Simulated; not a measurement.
HfO$_{2}$: geometry relaxation

System: HfO$_{2}$ (I4/mmm, 6 atoms in the cell).
Method: DFT PBE, scalar-relativistic, plane waves, PAW, no spin polarisation.

The structure was built on a prototype by a generator; it need not be a known phase. It belongs to a series of runs on one base structure; here: random cell with space group I4/mmm (No. 139). Figures and captions count atoms from 1; the log counts them from 0 in places.

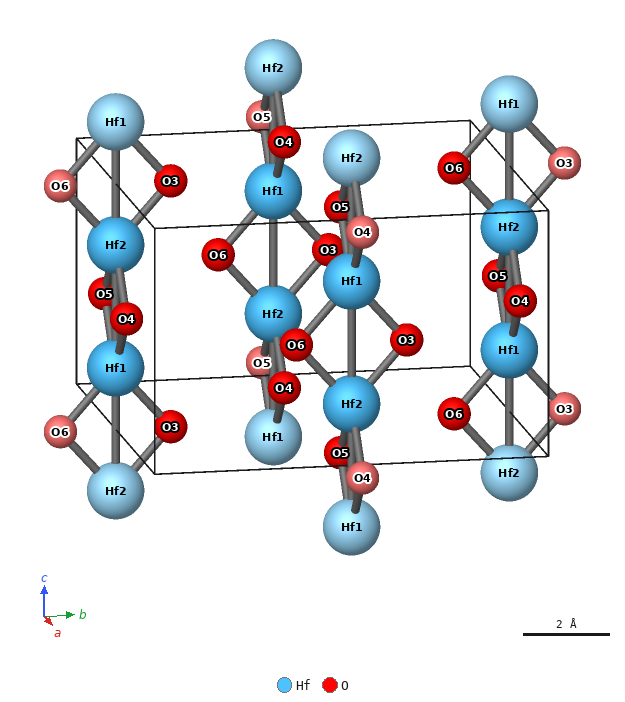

*The structure as given in the input (ball-and-stick view of the cell 2 times as large as that of the calculation, set on its symmetry axes, seen slightly off an axis; neighbours outside the cell are drawn fainter; atoms are numbered from 1 in the order of the input).*

Near neighbours in the crystal (not all of them lie inside the picture): Hf has 2 Hf at 2.96 Å and 4 O at 1.99 Å; O has 2 Hf at 1.99 Å.

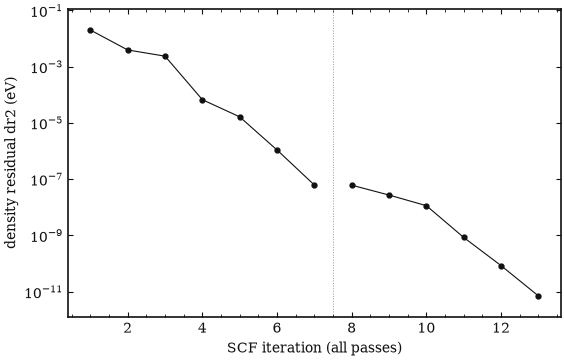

*Convergence of the self-consistent field: density residual dr2 against the SCF iteration. The dotted lines part the SCF passes of the relaxation: geometry steps, rejected trials and re-solves on a re-selected basis.*

The passes take 7 and 6 iterations.

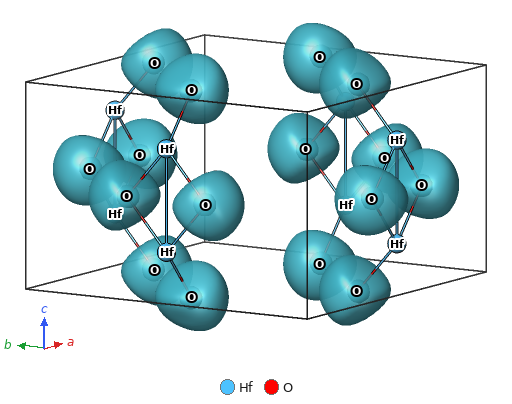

*Isosurface of the electron localisation function at 0.65 (cyan), seen at an oblique angle. Core shells and regions of very low density are left out. Sticks mark near contacts. The outline is the cell set on symmetry axes.*

Values along the shortest contacts: Hf–O (1.99 Å): the ELF peaks at about 0.80 in the valence shell of O, 0.6 Å from its nucleus, and drops to about 0.20 between the two atoms. Hf–Hf (2.96 Å): the ELF is about 0.15 at the midpoint. Core electrons are frozen (PAW), so the fields are smoothed inside the atomic spheres.

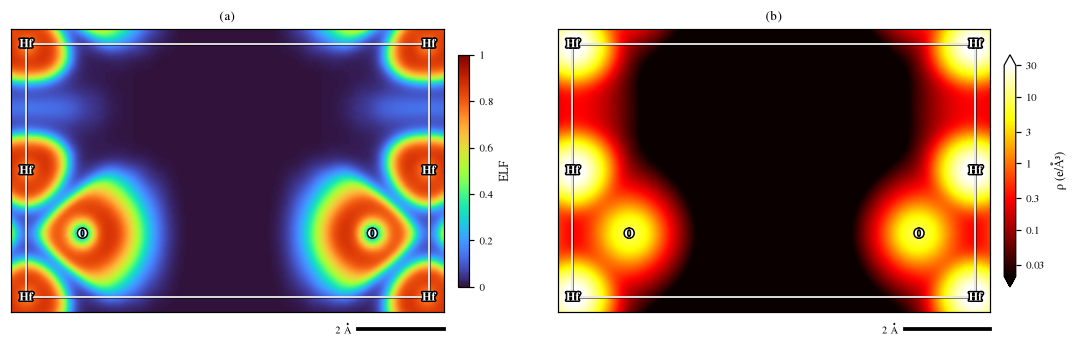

*(a) ELF; (b) valence pseudo-density on the (010) plane of the conventional cell.*

Hf–O (1.99 Å): the density is about 1 e/Å³ at the midpoint; the ELF peaks at about 0.80 in the valence shell of O, 0.6 Å from its nucleus, and drops to about 0.20 between the two atoms. Hf–Hf (2.96 Å): ρ is about 0.29 e/Å³ halfway; the ELF is about 0.15 at the midpoint. The density dies away to nearly zero in the voids. The strong features right at Hf lie inside the PAW spheres (semicore, d or f shells) and say nothing about bonding.

The input and output of the run follow.

## The input
```yaml
crystal:
  lattice:
    - [-4.7136926532, 4.7136926532, 2.9645830161]
    - [4.7136926532, -4.7136926532, 2.9645830161]
    - [4.7136926532, 4.7136926532, -2.9645830161]
  atoms:
    - { symbol: Hf, position: [0.25, 0.75, 0.5] }
    - { symbol: Hf, position: [0.75, 0.25, 0.5] }
    - { symbol: O, position: [0.1401557822, 0.5, 0.6401557822] }
    - { symbol: O, position: [0.5, 0.1401557822, 0.6401557822] }
    - { symbol: O, position: [0.5, 0.8598442178, 0.3598442178] }
    - { symbol: O, position: [0.8598442178, 0.5, 0.3598442178] }
basis:
  ecutwfc: 420
kpoints:
  mp_grid: { grid: [6, 6, 6] }
hamiltonian:
  xc: pbe
scf:
  occupations: { method: gaussian, width: 0.02 }
output:
  forces: true
  stress: true
  eigenvalues: true
  write_density: true
  write_potential: true
  elf: true
  volumetric_format: npy
relax:
  adjacent_minimum: "off"
  f_tol: 0.01
  max_steps: 80
  cell: { stress_tol: 0.05 }
```

Launched with:
```bash
dft run input.yaml --threads 1 --pin off --max-ram 2560MiB --backend cpu --events-out ev --progress --plain --runs-dir out
```

## Output
```
Engine: dft, x86_64-unknown-linux-gnu
Pseudopotentials: kind: paw
Pseudopotential: Hf, paw, valence charge 26, recommended cutoff 420 eV (normal), Hf.paw
Pseudopotential: O, paw, valence charge 6, recommended cutoff 420 eV (normal), O.paw
Functional definition: PBE
  parameter kappa = 0.804
  parameter beta = 0.06672455060314922
  exchange = pbe_x(kappa = kappa, mu = beta*pi^2/3)
  correlation = pbe_c(beta = beta)
Crystal: 6 atoms, lattice volume = 263.479 Å³
Basis set: ecut = 420 eV, 5129 PW (Γ), exchange–correlation on 100×100×100 points (8 copies of the dense FFT grid, shifted against one another)
Bands: 46, of which v1, the nominal top of the filled ones, is band 38 counted from 1 (37 counted from 0)
Symmetry: 16 space group operations
Space group: I4/mmm (ITA 139), of the structure as read, at distance tolerance 6.4e-5 Å
k-points: 30 of 216
Non-local potential: Hf, projectors of the file, l = 0: 3, l = 1: 2, l = 2: 2, l = 3: 3
Non-local potential: O, projectors of the file, l = 0: 2, l = 1: 2, l = 2: 1
PAW form: soft (Blöchl's): semilocal exchange-correlation on the pseudo side does not see the compensation charge
PAW one-centre angular grid: Hf, 590 points (default); XC on 64 Gauss nodes
PAW one-centre angular grid: O, 110 points (default); XC on 64 Gauss nodes
Initial density: superposition of atomic densities (neutral atoms: chi_scale 0, normalization atom), corrected by the library's trained network
Initial wavefunctions: pseudopotential atomic-orbital guess
Functional: x = pbe(κ = 0.804, μ = 0.2195149727645171), c = pbe(β = 0.06672455060314922)
SCF iter   1: F=—  HF=-33718.754041 eV  |F-HF|=—  |Δ(HF+E_count)|=         —  Δρ=3.42e-3  dr2=2.01e-2  ethr=1.77e-3  ⟨swp⟩=6.6  Hψ=5213  notcnv=0
preconditioner: auto → Resta (q_TF=auto, 2.218 Å⁻¹)  ε∞=2.3  [insulator: Δε(μ)=3.941 eV  Ē_g=16.795 eV  σ=0.020 eV  W_gap=1.00  n_scr=46 (ndim 8)  ℏωp=19.4 eV  f_vac=0.635  D(μ)=0.00/eV (n_scr^D=0)  ε∞_Penn≈2.3  vacuum switching on, ρ_ref=2.0e-2 e/Å³]
SCF iter   2: F=—  HF=-33718.756263 eV  |F-HF|=—  |Δ(HF+E_count)|=   2.22e-3  Δρ=1.61e-3  dr2=3.92e-3  ethr=2.65e-5  ⟨swp⟩=2.7  Hψ=2753  notcnv=0  defer=88
SCF iter   3: F=—  HF=-33718.758693 eV  |F-HF|=—  |Δ(HF+E_count)|=   2.43e-3  Δρ=9.58e-4  dr2=2.36e-3  ethr=5.16e-6  ⟨swp⟩=2.8  Hψ=2473  notcnv=0  defer=88
SCF iter   4: F=—  HF=-33718.758375 eV  |F-HF|=—  |Δ(HF+E_count)|=   3.18e-4  Δρ=2.14e-4  dr2=6.70e-5  ethr=3.10e-6  ⟨swp⟩=2.0  Hψ=2293  notcnv=0  defer=88
SCF iter   5: F=—  HF=-33718.758387 eV  |F-HF|=—  |Δ(HF+E_count)|=   1.27e-5  Δρ=8.67e-5  dr2=1.64e-5  ethr=8.82e-8  ⟨swp⟩=2.0  Hψ=2502  notcnv=0  defer=88
SCF iter   6: F=—  HF=-33718.758376 eV  |F-HF|=—  |Δ(HF+E_count)|=   1.13e-5  Δρ=2.10e-5  dr2=1.09e-6  ethr=2.15e-8  ⟨swp⟩=2.0  Hψ=2435  notcnv=0  defer=88
SCF iter   7: F=-33718.758376 eV  HF=-33718.758376 eV  |F-HF|=1.02e-7  |Δ(HF+E_count)|=   1.55e-7  Δρ=6.29e-6  dr2=6.20e-8  ethr=1.32e-10  ⟨swp⟩=13.2  Hψ=10664  notcnv=0
SCF 1 converged in 7 iterations: F = -33718.758376 eV  dr2 = 6.20e-8
  greatest PAW one-centre occupation: 0.999 electrons in one spin orbital (limit 2), on the Hf atom at site 1 (counted from 0), in its partial waves of l = 3
relax step   1: F+E_penalty+E_count = -33718.75837623 eV  Δ(F+E_penalty+E_count) = +0.000e0 eV  max|allowed force component| = 1.372e-3 eV/Å  Δτ_max = 0.0000 Å  P = +0.026 GPa  Ω = 263.479 Å³  (7 SCF iters, dr2 threshold 1.00e-7 eV, accepted)
Initial density: handed on by an earlier stage of this run
Initial wavefunctions: pseudopotential atomic-orbital guess (no wavefunctions were taken with the density)
iter 1 solved again at ethr=8.52e-8 eV; its pass at ethr=3.10e-3 eV (dr2=6.47e-5 eV) is discarded
SCF iter   1: F=—  HF=-33718.758440 eV  |F-HF|=—  |Δ(HF+E_count)|=         —  Δρ=6.37e-6  dr2=6.11e-8  ethr=8.52e-8  ⟨swp⟩=3.4  Hψ=9224  notcnv=0
preconditioner: auto → Resta (q_TF=auto, 2.218 Å⁻¹)  ε∞=2.3  [insulator: Δε(μ)=3.878 eV  Ē_g=16.730 eV  σ=0.020 eV  W_gap=1.00  n_scr=46 (ndim 8)  ℏωp=19.4 eV  f_vac=0.635  D(μ)=0.00/eV (n_scr^D=0)  ε∞_Penn≈2.3  vacuum switching on, ρ_ref=2.0e-2 e/Å³]
SCF iter   2: F=—  HF=-33718.758376 eV  |F-HF|=—  |Δ(HF+E_count)|=   6.39e-5  Δρ=3.70e-6  dr2=2.72e-8  ethr=8.05e-11  ⟨swp⟩=3.0  Hψ=3027  notcnv=0
SCF iter   3: F=—  HF=-33718.758376 eV  |F-HF|=—  |Δ(HF+E_count)|=   4.33e-8  Δρ=2.11e-6  dr2=1.14e-8  ethr=3.58e-11  ⟨swp⟩=2.0  Hψ=2160  notcnv=0
SCF iter   4: F=—  HF=-33718.758376 eV  |F-HF|=—  |Δ(HF+E_count)|=   2.31e-9  Δρ=6.96e-7  dr2=8.46e-10  ethr=1.50e-11  ⟨swp⟩=2.0  Hψ=2520  notcnv=0
SCF iter   5: F=—  HF=-33718.758376 eV  |F-HF|=—  |Δ(HF+E_count)|=  2.91e-11  Δρ=2.24e-7  dr2=8.42e-11  ethr=1.11e-12  ⟨swp⟩=2.0  Hψ=2280  notcnv=0
SCF iter   6: F=-33718.758376 eV  HF=-33718.758376 eV  |F-HF|=2.18e-11  |Δ(HF+E_count)|=  4.37e-11  Δρ=6.42e-8  dr2=7.06e-12  ethr=1.00e-12  ⟨swp⟩=6.1  Hψ=6781  notcnv=0
SCF 2 converged in 6 iterations: F = -33718.758376 eV  dr2 = 7.06e-12
relax step   2: F+E_penalty+E_count = -33718.75837625 eV  Δ(F+E_penalty+E_count) = -2.117e-8 eV  max|allowed force component| = 1.370e-3 eV/Å  Δτ_max = 0.0000 Å  P = +0.026 GPa  Ω = 263.479 Å³  stress off target by 4.15e-2 GPa  SCF on the basis re-selected at this cell (its energy is not comparable with the rows above)  (6 SCF iters)
basis re-selected at this cell: Δ(F+E_penalty+E_count) = -2.117e-8 eV, ΔP = -0.000 GPa vs the last step (what re-selecting the basis moved, of the pressure what is left beyond the Pulay correction that the steps carried, after the strain that the cell walked since its last selection, with what the two solves' SCF thresholds leave and, on support functions, any second-order correction that the steps lacked; it is no measure of the basis error at this ecutwfc). This SCF's stress stands 4.15e-2 GPa from its target on what of the cell is left free (relax.cell.stress_tol is 5.00e-2 GPa) and its largest allowed force component is 1.37e-3 eV/Å (relax.f_tol is 1.00e-2 eV/Å): within both
WARN: The output density's exchange-correlation potential varies sharply where the density is thin. Do not read a vacuum level from v_tot or v_xc, or from such a field of the output density. On a cell that repeats whose density bears no net charge and no dipole along the vacuum's axis use v_es (v_loc + v_h of the components); under efield.dipole_correction with no amplitude use v_es + v_field, which holds any external_charges[].barrier, or the levels of the report's work_function block, which leave it out; under a non-zero efield.amplitude the vacuum is tilted and has no level; on a cell that repeats and bears such a dipole with no correction it is tilted too, and efield.dipole_correction with no amplitude gives each side of its ramp a level where efield: is served; in a cell that repeats whose density bears a net charge (total_charge, or a fill off its count) it is curved and has none; of a slab under crystal.periodic whose density bears no net charge use v_es, which has a level on each side, short of where the two are joined; of another it falls or rises all the way out and has none; of a slab beside external_charges read slab_vacuum_level instead, which it has where they leave it neutral. The grid or the basis barely resolves most such structure, and the values can differ between equally converged runs; as a rule a tighter scf.convergence.dr2_threshold does not remove it. Where the density itself ripples (under the LDA too) a higher basis.ecutwfc lessens it. The files hold the spikes' plane waves up to the density's cutoff. Files: v_tot_of_output_density and the like, and their columns of v_z.tsv (output.write_potential); v_xc_of_output_density and the like, and their columns of v_comp_z.tsv (output.write_potential_components). Measured: with its Gaussian average of σ = 0.25 Å subtracted twice, the exchange-correlation potential is over 0.1 eV at 5548 of the grid points where the equally averaged density (valence and model cores) is under 1e-3 e/Å³, and 1.31 eV at the most among them, at an averaged density of 6.7e-4 e/Å³. The input density's (outcome.potential() and, of a run that writes arrays, v_tot and v_xc) is over 0.1 eV, so measured, at 5548 points of its own thin density, 1.31 eV at the most. See output.write_potential in the manual, Limitations
SCF converged after 6 iterations
Free energy (F): -33718.758376 eV
Harris-Foulkes:  -33718.758376 eV  (|F-HF|=2.18e-11)
Internal energy: -33718.758376 eV  (E = F + TS)
E sigma→0 (E₀):  -33718.758376 eV
Fermi energy:    0.220867 eV
--- Per-component energies (eV) ---
  E_band       = -1138.993228
  E_kinetic    = 1540.443597
  E_local      = -27211.668487  (includes V_loc(G=0)·N_el)
  E_nonlocal   = -2293.625704
  E_hartree    = 12513.501088
  E_xc         = -892.315706
  E_vxc        = -904.678627  (∫ρ·V_xc dr)
  E_paw        = -14487.649272  (= ΣΔE_a)
  E_vpaw       = 2703.524097  (= ΣTr[D̂ρ^β])
  E_aug_tail   = 0.009760  (compensation charges beyond the density's cutoff)
  E_ewald      = -2887.453654
  E_smearing   = -0.000000  (= −TS)
  E_closure    = 0.000000  (closes the sum)
  Σ components = -33718.758376   (vs F -33718.758376, Δ=0.00e0)
--- Forces (eV/Å), atoms counted from 1 ---
  atom   1  Hf     0.00000000    -0.00000000     0.00000000
  atom   2  Hf     0.00000000    -0.00000000     0.00000000
  atom   3  O      0.00000000    -0.00136953     0.00000000
  atom   4  O     -0.00136953     0.00000000     0.00000000
  atom   5  O      0.00136953    -0.00000000     0.00000000
  atom   6  O     -0.00000000     0.00136953     0.00000000
  max |Σ_I F_I| component: 2.44e-19 eV/Å
--- Stress (GPa, compression-positive) ---
        0.041487       0.000000       0.000000
        0.000000       0.041487       0.000000
        0.000000       0.000000      -0.005627
  P = ⅓ Tr σ = 0.0258 GPa (0.258 kbar)
--- Band table (eV; the first three rows and the last of 30) ---
  k-point 0: bands = ["-61.5095", "-61.4524", "-30.9948", "-30.5014", "-30.5014", "-30.2875", "-30.2875", "-29.7725", "-17.9139", "-17.0725", "-17.0725", "-16.3182", "-11.4207", "-11.4207", "-11.4161", "-11.4161", "-11.3763", "-11.3489", "-11.3194", "-11.3081", "-11.2692", "-11.2692", "-11.2676", "-11.2676", "-11.2613", "-11.2377", "-4.7848", "-3.8549", "-3.5443", "-3.5443", "-3.5254", "-3.5254", "-3.3872", "-3.2287", "-2.0572", "-1.8608", "-1.7576", "-1.7576", "2.1601", "2.7117", "3.1055", "4.9700", "5.0648", "5.4477", "5.8078", "5.8078"]
  k-point 1: bands = ["-61.5095", "-61.4524", "-30.9948", "-30.5014", "-30.5014", "-30.2875", "-30.2875", "-29.7725", "-17.9137", "-17.0728", "-17.0723", "-16.3185", "-11.4207", "-11.4207", "-11.4161", "-11.4161", "-11.3763", "-11.3489", "-11.3194", "-11.3081", "-11.2692", "-11.2691", "-11.2676", "-11.2676", "-11.2613", "-11.2377", "-4.7809", "-3.8569", "-3.5573", "-3.5431", "-3.5261", "-3.5244", "-3.3866", "-3.2202", "-2.0637", "-1.8663", "-1.7598", "-1.7463", "2.2165", "2.6996", "3.0959", "4.9228", "5.0434", "5.4421", "5.7796", "5.8546"]
  k-point 2: bands = ["-61.5095", "-61.4524", "-30.9948", "-30.5014", "-30.5014", "-30.2875", "-30.2875", "-29.7725", "-17.9132", "-17.0732", "-17.0719", "-16.3190", "-11.4207", "-11.4207", "-11.4161", "-11.4161", "-11.3763", "-11.3489", "-11.3194", "-11.3081", "-11.2692", "-11.2691", "-11.2676", "-11.2676", "-11.2612", "-11.2377", "-4.7730", "-3.8607", "-3.5819", "-3.5405", "-3.5269", "-3.5223", "-3.3854", "-3.2047", "-2.0759", "-1.8747", "-1.7641", "-1.7268", "2.3432", "2.6758", "3.0772", "4.7542", "5.0079", "5.4443", "5.7541", "5.9514"]
  k-point 29: bands = ["-61.5095", "-61.4524", "-30.9948", "-30.5014", "-30.5014", "-30.2875", "-30.2875", "-29.7726", "-17.9121", "-17.0726", "-17.0726", "-16.3203", "-11.4207", "-11.4207", "-11.4161", "-11.4161", "-11.3763", "-11.3489", "-11.3194", "-11.3081", "-11.2692", "-11.2692", "-11.2676", "-11.2676", "-11.2611", "-11.2377", "-4.7544", "-3.8707", "-3.5874", "-3.5874", "-3.5231", "-3.5231", "-3.3825", "-3.1661", "-2.1083", "-1.8971", "-1.7242", "-1.7242", "2.5986", "2.6318", "3.0333", "4.9053", "5.2032", "5.2032", "5.5195", "5.9946"]
--- Relaxed structure (1 steps of the walk, 1 accepted, 1 SCFs on fresh bases) ---
  F+E_penalty+E_count = -33718.75837625 eV   max|allowed force component| = 1.370e-3 eV/Å   (the final SCF, on the basis selected at the relaxed cell)
  cell:  # Å, volume = 263.4791 Å³
    - [-4.7136926532, 4.7136926532, 2.9645830161]
    - [4.7136926532, -4.7136926532, 2.9645830161]
    - [4.7136926532, 4.7136926532, -2.9645830161]
  atoms:
    - { symbol: Hf, position: [0.24999999999999994, 0.7500000000000001, 0.5000000000000001] }
    - { symbol: Hf, position: [0.7500000000000001, 0.24999999999999994, 0.5000000000000001] }
    - { symbol: O, position: [0.14015578219999997, 0.5, 0.6401557821999999] }
    - { symbol: O, position: [0.5, 0.14015578219999997, 0.6401557821999999] }
    - { symbol: O, position: [0.5, 0.8598442178000001, 0.35984421780000003] }
    - { symbol: O, position: [0.8598442178000001, 0.5, 0.35984421780000003] }
```

## Trajectory as extended XYZ (Å, eV, eV/Å), 2 frames, from step=1 to step=2
```
6
Lattice="-4.7137 4.7137 2.9646 4.7137 -4.7137 2.9646 4.7137 4.7137 -2.9646" Properties=species:S:1:pos:R:3:forces:R:3 step=1 energy=-33718.75838 pressure_GPa=0.03
Hf    4.7137    0.0000    1.4823    0.0000   0.0000   0.0000
Hf    0.0000    4.7137    1.4823    0.0000   0.0000   0.0000
O     4.7137    1.3213    0.0000    0.0000  -0.0014   0.0000
O     1.3213    4.7137    0.0000   -0.0014   0.0000   0.0000
O     3.3924    0.0000    2.9646    0.0014   0.0000   0.0000
O     0.0000    3.3924    2.9646    0.0000   0.0014   0.0000
6
Lattice="-4.7137 4.7137 2.9646 4.7137 -4.7137 2.9646 4.7137 4.7137 -2.9646" Properties=species:S:1:pos:R:3:forces:R:3 step=2 energy=-33718.75838 pressure_GPa=0.03
Hf    4.7137    0.0000    1.4823    0.0000   0.0000   0.0000
Hf    0.0000    4.7137    1.4823    0.0000   0.0000   0.0000
O     4.7137    1.3213    0.0000    0.0000  -0.0014   0.0000
O     1.3213    4.7137    0.0000   -0.0014   0.0000   0.0000
O     3.3924    0.0000    2.9646    0.0014   0.0000   0.0000
O     0.0000    3.3924    2.9646    0.0000   0.0014   0.0000
```

## Results in brief

```tsv
quantity	value
outcome	converged
space group (tolerance 0.01 Å)	I4/mmm (139)
electrons treated	76
free energy	−33718.7584 eV
Fermi energy	0.221 eV
gap on the k-point mesh	3.88 eV
pressure	0.03 GPa
final volume	263.48 Å³
largest force (length of the vector) at the end	0.001 eV/Å
final cell	a = 7.296 Å, b = 7.296 Å, c = 7.296 Å, α = 99.50°, β = 99.50°, γ = 132.05°
hardware	1 thread of Intel Xeon (Granite Rapids), 192 GiB of memory available, shared host
wall time	22 s
peak memory	0.66 GiB
```

## Remarks

Warnings of the run: the exchange-correlation potential is rough where the density is thin. Spin–orbit coupling is left out, which matters for Hf.
